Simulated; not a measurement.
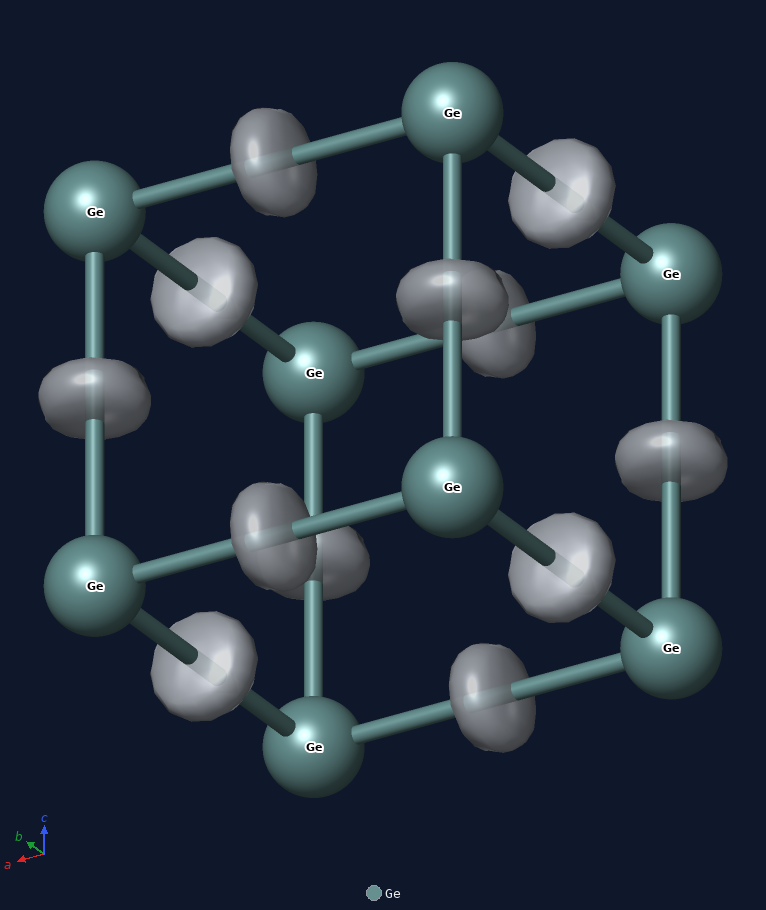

Figure 1: Ge. Isosurface of the ELF at 0.55 (grey), seen at an oblique angle. Only the valence region is drawn (cores and ρ < 0.01 e/Å³ removed). Sticks mark near contacts.

Space group Pm-3m; a generated structure, not necessarily the stable one.

Theory: Kohn-Sham DFT of a periodic cell, HSE03, built-in PAW.

**Identify the bonds, lone pairs and shells in this picture.**

The ELF exceeds this value in three regions between bonded Ge–Ge atoms, counted in one cell of 1 atoms. Regions shared between cells count once.

Values along the shortest contacts:
Ge–Ge (2.71 Å): the ELF peaks at about 0.60 between the atoms.

**Does the calculation make it a metal, or give it a gap?**

It has no gap at the Fermi level in this calculation.

The HSE03 band structure behind this took 16 s of wall time on one NVIDIA H100 GPU, with 2 threads of AMD EPYC 7R13 (Zen 3). The host was shared with other jobs. The program was a development build.
